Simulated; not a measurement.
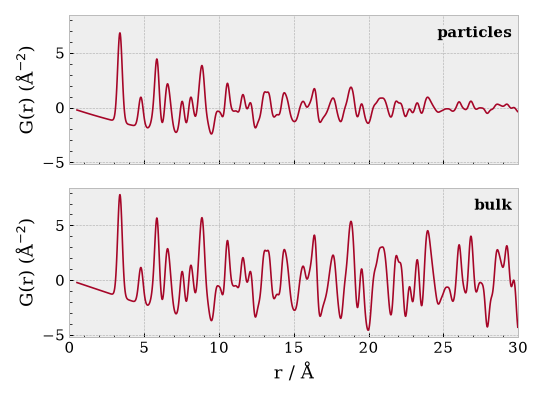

The curve is a calculated X-ray PDF: distances of the static structure, each pair weighted by the product of the atomic numbers (X-ray weights at Q = 0), broadened by Gaussians with σ = 0.15 Å, for spherical particles of Sb with the bulk structure: the bulk G(r) is multiplied by the envelope of a sphere of diameter D, 1 − 3r/2D + r³/2D³, with no surface relaxation. The number density is 0.0365 atoms per Å³. Structure used: the input geometry of an electronic-structure calculation (not necessarily at equilibrium); the starting structure was generated, so it need not be a known form of this composition.

Question: Estimate the particle diameter.

Answer: About 40 Å: the amplitude is half of the bulk value at r ≈ 13.9 Å.

Question: Roughly how many atoms does one particle hold?

Answer: About 1200 (number density 0.0365 Å⁻³ times πD³/6).

Timing: the run behind this (2 atoms in its input) took 8.2 s of wall time on one thread of Intel Xeon Platinum 8259CL (Skylake/Cascade Lake). The host was shared with other jobs. The program was a development build.
